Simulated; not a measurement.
# Single-point calculation of Al49N48 (charge +3) (part 2 of 2)

The same run, continued: Al49N48 (defect cell, 97 atoms in the cell, total charge +3); DFT, HSE06, PAW, plane waves; cutoff 420 eV, 1×1×1 k-mesh, Fermi–Dirac smearing of 0.01 eV.

Output, continued:
```
--- Forces (eV/Å), atoms counted from 1 ---
  atom   1  Al    -0.00010412    -0.00867526     0.00263793
  atom   2  Al    -0.00058657    -0.01419837     0.01622363
  atom   3  Al     0.02460959    -0.01960761     0.00648423
  atom   4  Al     0.06528642    -0.04915036     0.03673336
  atom   5  Al    -0.00286709    -0.00547719     0.00008453
  atom   6  Al     0.00509983    -0.00514875     0.01406622
  atom   7  Al    -0.02404118    -0.01954580     0.00768231
  atom   8  Al    -0.06569215    -0.04952910     0.03631518
  atom   9  Al     0.00045417     0.01074020    -0.00434219
  atom  10  Al    -0.00041651     0.01870750     0.00942235
  atom  11  Al     0.01192474     0.00312834    -0.00104449
  atom  12  Al     0.01057478     0.00417226     0.00688103
  atom  13  Al     0.00322876    -0.00529070    -0.00022615
  atom  14  Al    -0.00443844    -0.00486596     0.01392999
  atom  15  Al     0.00079392    -0.01767453    -0.04862095
  atom  16  Al     0.00045797    -0.00822040    -0.00721926
  atom  17  Al    -0.01536522     0.00819379    -0.04794896
  atom  18  Al    -0.00861304     0.00611105    -0.01178124
  atom  19  Al    -0.01170205     0.00299859    -0.00133861
  atom  20  Al    -0.01076144     0.00444795     0.00683028
  atom  21  Al     0.01573273     0.00807951    -0.04763461
  atom  22  Al     0.00977661     0.00661722    -0.01078429
  atom  23  Al     0.00010812     0.03249671     0.00968829
  atom  24  Al     0.00059694     0.08210767     0.02806962
  atom  25  Al     0.01008631    -0.00303927    -0.02482974
  atom  26  Al     0.00318428    -0.01620478     0.01608401
  atom  27  Al    -0.01122401    -0.00315544    -0.02465784
  atom  28  Al    -0.00428787    -0.01636559     0.01625479
  atom  29  Al    -0.00082840    -0.03858125    -0.03794982
  atom  30  Al    -0.00070585     0.01402984     0.02120170
  atom  31  Al     0.03415763     0.03857434     0.01971759
  atom  32  Al     0.00721028     0.01170937     0.00633949
  atom  33  Al    -0.00005754    -0.04921672     0.01318146
  atom  34  Al    -0.00018854    -0.01378206     0.00482493
  atom  35  Al     0.00204434    -0.00655305     0.01353776
  atom  36  Al    -0.00526307    -0.00182150    -0.00372891
  atom  37  Al    -0.03586194     0.03867407     0.02006738
  atom  38  Al    -0.00755994     0.01200906     0.00666354
  atom  39  Al    -0.00078705     0.02532380     0.00063857
  atom  40  Al    -0.00028527    -0.00014187     0.01234332
  atom  41  Al    -0.00240017    -0.00567682     0.01199783
  atom  42  Al     0.00504877    -0.00242045    -0.00429988
  atom  43  Al    -0.00029528    -0.00112651     0.02014455
  atom  44  Al    -0.00049117     0.00981990    -0.00585944
  atom  45  Al     0.01414953     0.00652854    -0.01326134
  atom  46  Al    -0.01516507     0.00399966     0.01552585
  atom  47  Al    -0.01474404     0.00648082    -0.01303694
  atom  48  Al     0.01410954     0.00396522     0.01592712
  atom  49  Al     0.00139564     0.00634631     0.03818219
  atom  50  N     -0.00511280     0.02894803    -0.00305179
  atom  51  N     -0.00083960     0.01623989    -0.00338015
  atom  52  N      0.00518677     0.02899945    -0.00367588
  atom  53  N      0.00162318     0.01637514    -0.00323458
  atom  54  N     -0.00072297    -0.02777316    -0.00110654
  atom  55  N      0.00146965     0.00163375    -0.01675853
  atom  56  N     -0.01620308    -0.01414352    -0.01002605
  atom  57  N     -0.03971728    -0.03841642     0.02276376
  atom  58  N      0.00003402     0.02790725    -0.01319711
  atom  59  N     -0.00005797     0.05570408     0.02139562
  atom  60  N      0.02123481     0.01121760     0.00342423
  atom  61  N      0.09337504     0.05368629    -0.01568404
  atom  62  N      0.01618149    -0.01407830    -0.01039896
  atom  63  N      0.04058776    -0.03804236     0.02275513
  atom  64  N     -0.00024464     0.00332992    -0.00083015
  atom  65  N      0.00028548    -0.00752398     0.00630897
  atom  66  N     -0.02110399     0.01154645     0.00377210
  atom  67  N     -0.09467093     0.05276055    -0.01480851
  atom  68  N      0.00006312    -0.02844299     0.00318655
  atom  69  N     -0.00126391    -0.11855908    -0.01742017
  atom  70  N      0.02672070    -0.00772242    -0.00276117
  atom  71  N      0.00382593     0.00379011    -0.00239804
  atom  72  N     -0.02609513    -0.00743226    -0.00333713
  atom  73  N     -0.00385300     0.00331198    -0.00238156
  atom  74  N      0.00034030     0.00496720     0.03074130
  atom  75  N      0.00053797     0.01187969    -0.01373824
  atom  76  N     -0.15553473     0.11114776     0.06140161
  atom  77  N     -0.00710968     0.01201772    -0.01640487
  atom  78  N     -0.01232039    -0.00495579     0.02006173
  atom  79  N      0.00134308    -0.00212118    -0.01337137
  atom  80  N      0.15584012     0.11089486     0.06065694
  atom  81  N      0.00752100     0.01204404    -0.01759730
  atom  82  N      0.00110965    -0.02107187     0.00995242
  atom  83  N      0.00000584    -0.01035692    -0.01365253
  atom  84  N     -0.00332191    -0.00990970     0.00713594
  atom  85  N     -0.00556960    -0.00441808    -0.00951202
  atom  86  N      0.01278544    -0.00504516     0.02003556
  atom  87  N     -0.00123217    -0.00203542    -0.01331669
  atom  88  N     -0.00010740     0.02559868    -0.00598068
  atom  89  N     -0.00001305    -0.00335814    -0.07196554
  atom  90  N      0.01581757    -0.00760797    -0.00923826
  atom  91  N     -0.00326708    -0.00022278    -0.07156205
  atom  92  N      0.00412805    -0.01055346     0.00778740
  atom  93  N      0.00608669    -0.00432738    -0.00917710
  atom  94  N     -0.01681353    -0.00854397    -0.00847593
  atom  95  N      0.00357528     0.00057959    -0.07176880
  atom  96  N      0.00029735    -0.18927275     0.04138532
  atom  97  N     -0.00008765    -0.01836357    -0.01181114
  max |Σ_I F_I| component: 1.42e-4 eV/Å
--- Charged-cell corrections in eV (Makov–Payne, q = +3.000 e, ε = 8.500) ---
  F (periodic)     = -44947.432376  (uncorrected; the corrections below are reported, never added to it)
  E_corr1          = +2.148417  (monopole, q²α_M/2εL)
  F Makov-Payne    = -44945.283959  (F + E_corr1; no measured alignment; for a localised charge, not one spread in a band: unchecked)
--- Band table (eV) ---
  k-point 0: bands = ["-10.7268", "-9.9111", "-9.7450", "-9.7171", "-9.3516", "-9.2797", "-9.2420", "-9.1802", "-9.0301", "-8.9747", ... 79 levels left out ..., "2.2758", "2.3907", "2.4221", "2.4524", "2.5049", "2.5957", "2.6763", "2.7418", "2.7888", "2.8072", "2.8317", "2.9643", "3.0067", "3.0402", "3.1207", "3.1375", "3.2073", "3.3401", "3.4046", "3.4452", "3.4957", "3.5527", "3.5856", "3.6267", "3.6911", "3.7132", "3.7478", "3.7778", "3.8202",
      "3.8607", "3.8715", "3.9085", "3.9497", "3.9670", "3.9952", "4.0280", "4.0482", "4.1249", "4.1577", "4.2058", "4.2412", "4.2723", "4.3572", "4.3869", "4.4504", "4.4936", "4.5102", "4.5296", "4.5660", "4.5787", "4.6383", "4.6587", "4.6932", "4.7073", "4.7478", "4.7681", "4.8015", "4.8256", "4.8518", "4.8916", "4.8996", "4.9448", "4.9721", "4.9798", "5.0065", "5.0219", "5.0424", "5.0591", "5.1327",
      "5.1634", "5.1877", "5.2120", "5.2314", "5.2545", "5.2681", "5.3017", "5.3381", "5.3610", "5.3812", "5.4150", "5.4531", "5.4849", "5.4937", "5.5098", "5.5277", "5.5468", "5.5590", "5.5971", "5.6099", "5.6219", "5.6360", "5.6686", "5.6861", "5.7007", "5.7515", "5.7795", "5.8434", "5.8663", "5.8798", "6.0306", "6.0555", "6.1393", "6.2586", "12.4577", "12.5050", "12.7311", "12.8952", "12.9817", "13.1016",
      "13.2009", "13.2306", "13.2627", "13.3606", "13.4747", "13.5570", "13.6162", "13.6521", "13.7055", "13.7381", "13.7831", "13.7949", "13.8664", "13.8896", "13.9500", "13.9767", "14.0075", "14.0490", "14.0745", "14.1327", "14.1967", "14.2236", "14.2644", "14.2915", "14.4360", "14.4788", "14.5113", "14.6027", "14.6726", "14.8030", "14.8627", "14.8849", "14.9630", "15.0510", "15.0742", "15.1235", "15.1739", "15.3262", "15.5176", "15.6406",
      "15.7486", "15.7940", "15.8982", "16.0006", "16.0496", "16.1456", "16.1808", "16.2248", "16.2459", "16.3157", "16.3632", "16.4825", "16.5009", "16.5454", "16.6266", "16.6558", "16.6872", "16.7438", "16.7974", "16.8214", "16.8963", "16.9058", "16.9616", "17.0138", "17.0715", "17.0872", "17.1892", "17.3427", "17.3721", "17.4080", "17.4556", "17.5241", "17.5597", "17.6180", "17.6564", "17.7131", "17.7287", "17.7715", "17.7973", "17.8450",
      "17.8832", "17.8942", "17.9635", "18.0132", "18.0412", "18.0474", "18.1043", "18.1645", "18.2338", "18.2766", "18.3270"]
--- Löwdin populations: 97 sites ---
  site symbol       q [e]
     0     Al      1.8427
     1     Al      1.8507
     2     Al      1.8407
     3     Al      1.8515
     4     Al      1.8432
     5     Al      1.8485
     6     Al      1.8405
     7     Al      1.8517
     8     Al      1.8429
     9     Al      1.8477
    10     Al      1.8446
    11     Al      1.8469
    12     Al      1.8432
    13     Al      1.8485
    14     Al      1.8498
    15     Al      1.8393
    16     Al      1.8506
    17     Al      1.8390
    18     Al      1.8446
    19     Al      1.8470
    20     Al      1.8507
    21     Al      1.8387
    22     Al      1.8434
    23     Al      1.8488
    24     Al      1.8409
    25     Al      1.8469
    26     Al      1.8408
    27     Al      1.8469
    28     Al      1.8392
    29     Al      1.8478
    30     Al      1.8462
    31     Al      1.8461
    32     Al      1.8404
    33     Al      1.8457
    34     Al      1.8383
    35     Al      1.8467
    36     Al      1.8461
    37     Al      1.8461
    38     Al      1.8506
    39     Al      1.8469
    40     Al      1.8385
    41     Al      1.8467
    42     Al      1.8355
    43     Al      1.8483
    44     Al      1.8419
    45     Al      1.8490
    46     Al      1.8419
    47     Al      1.8490
    48     Al      1.9208
    49      N      6.0535
    50      N      6.0442
    51      N      6.0536
    52      N      6.0442
    53      N      6.0571
    54      N      6.0409
    55      N      6.0505
    56      N      6.0562
    57      N      6.0492
    58      N      6.0544
    59      N      6.0457
    60      N      6.0005
    61      N      6.0505
    62      N      6.0562
    63      N      6.0521
    64      N      6.0499
    65      N      6.0456
    66      N      6.0005
    67      N      6.0443
    68      N      6.0026
    69      N      6.0536
    70      N      6.0467
    71      N      6.0536
    72      N      6.0468
    73      N      6.0541
    74      N      6.0506
    75      N      6.0619
    76      N      6.0423
    77      N      6.0511
    78      N      6.0504
    79      N      6.0620
    80      N      6.0424
    81      N      6.0432
    82      N      6.0500
    83      N      6.0467
    84      N      6.0495
    85      N      6.0511
    86      N      6.0504
    87      N      6.0117
    88      N      6.0483
    89      N      6.0063
    90      N      6.0482
    91      N      6.0467
    92      N      6.0495
    93      N      6.0062
    94      N      6.0482
    95      N      6.0579
    96      N      6.0410
  spilling = 0.008842 (of n_electrons = 384.000000)
```

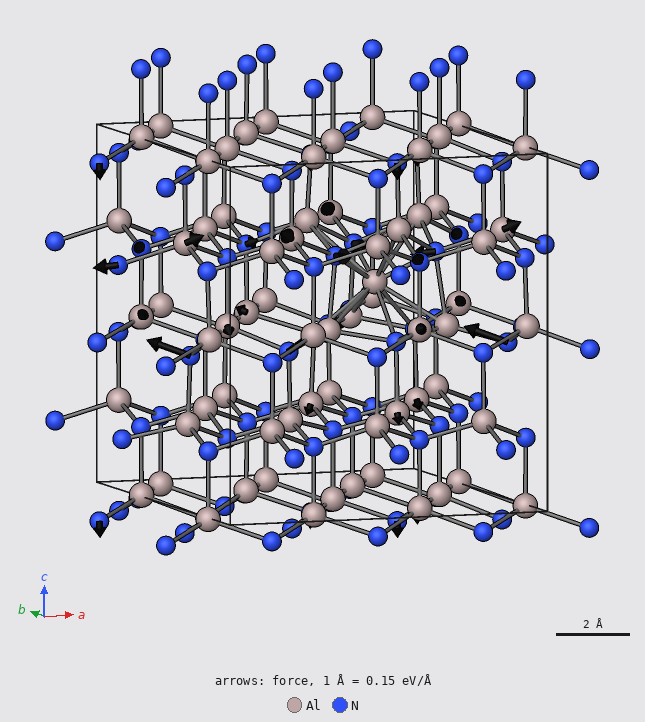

Figure 1. Forces on the atoms as black arrows (ball-and-stick view of the cell of the calculation, seen slightly off an axis; bonded neighbours outside the cell are drawn too); the smallest are left out. The largest act on N76, N80 (0.20 eV/Å); N96 (0.19 eV/Å); N69 (0.12 eV/Å); N61, N67 (0.11 eV/Å), among others. Atoms are counted from 1 in the order of the input and aren't labelled in the picture. 

Summary:

- outcome: converged
- electrons treated: 384
- free energy: −44947.4324 eV
- Fermi energy: 9.358 eV
- largest force (length of the vector): 0.201 eV/Å
- hardware: 7 threads of Arm Neoverse-V2, shared host
- wall time: 4.5 min (CPU time 29 min)
- peak memory: 5.2 GiB

Notes:

The k-point mesh may be coarse for a cell of this size, so the results may not be converged.
